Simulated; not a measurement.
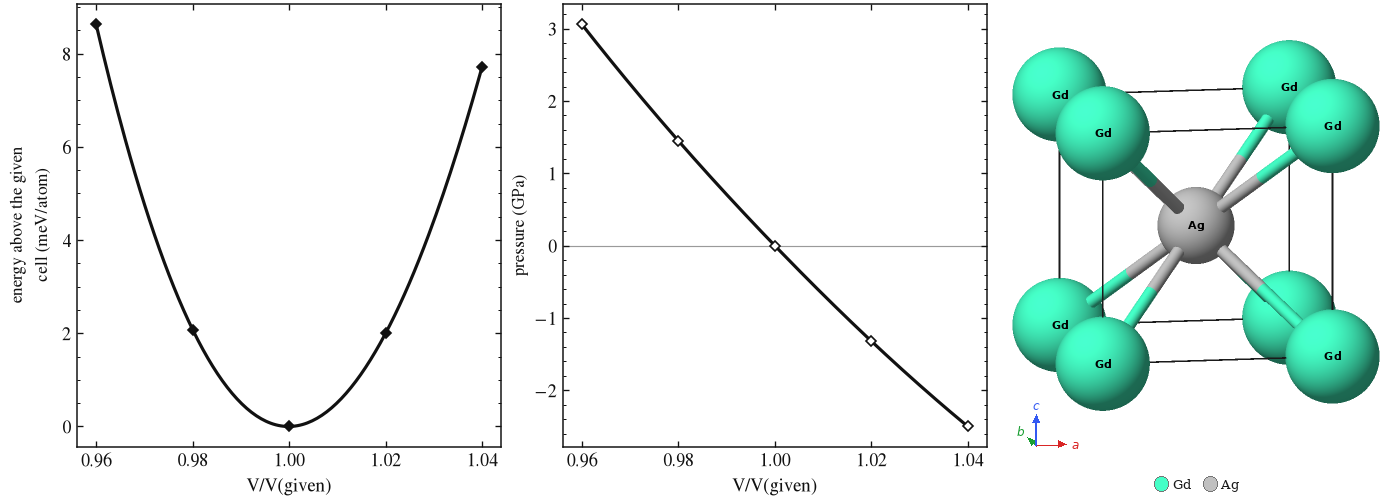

Method: plane-wave density functional theory, PAW datasets, Gaussian smearing 0.05 eV: equation of state, the given zero-pressure cell scaled in volume with shape and atoms relaxed (as far as symmetry leaves them free). Level: PBE with D3(BJ), collinear spin. Hubbard U_eff: Gd 6 eV. The state reached is ferromagnetic.

exact exchange fraction 0; fraction rule fixed; exchange screening 0 1/Å; wave cutoff 420 eV; k mesh 8×8×8.

Cell as given: a = 3.620 Å, b = 3.620 Å, c = 3.620 Å, α = 90.00°, β = 90.00°, γ = 90.00°; 2 atoms.

Figure. Energy above the given cell and pressure against V/V(given) for GdAg, space group Pm-3m (No. 221) (cell built by us, not taken from a database). The conventional cell is drawn beside the plot.

V(given) is 23.72 Å³/atom.

The energy above the given cell is 8.63 meV/atom at V/V(given) 0.96 and 7.72 meV/atom at 1.04; the lowest computed point is at V/V(given) 1.00 (0.00 meV/atom), and no other minimum shows. The pressure falls from 3.06 GPa at V/V(given) 0.96 to −2.50 GPa at 1.04, and changes sign near 1.00. The bulk modulus is 68.8 GPa. The bulk modulus pressure slope is 3.66. The gap on the k mesh is 0 eV.

Caveats: filled bands differ between k-points; no spin-orbit coupling, which matters for these elements; state of the open shells carried from another run.

One of the inputs:
```
crystal:
  lattice:
    - [3.6200027431, 0.0, 0.0]
    - [0.0, 3.6200027431, 0.0]
    - [0.0, 0.0, 3.6200027431]
  atoms:
    - { symbol: Gd, position: [0.0, 0.0, 0.0], spin: 7.85 }
    - { symbol: Ag, position: [0.5, 0.5, 0.5] }
basis:
  ecutwfc: 420
  ecutrho_ratio: 4
kpoints:
  mp_grid: { grid: [8, 8, 8] }
hamiltonian:
  xc: pbe
  dispersion: d3bj
  hubbard:
    sites:
      - { species: Gd, l: f, u_eff: 6.0, starting_ns: start.occupation_matrices }
    ns_hold: { iters: 6 }
scf:
  occupations: { method: gaussian, width: 0.05 }
  lower_state_search: "off"
output:
  forces: true
  stress: true
  eigenvalues: true
  populations: true
  hubbard: { sites: [{ species: Gd, l: f }] }
magnetization:
  spin_polarized: true
```

Launched with:
```bash
dft run input.yaml --threads 4 --pin off --max-ram 6144MiB --backend cpu --events-out ev --progress --plain --runs-dir out
```

Run times: 5 of the runs behind this (inputs of 2 atoms) took 2.8 to 4.1 s of wall time each (median 4 s), on 4 threads of Arm Neoverse V1. The hosts were shared with other jobs. The program was a development build.
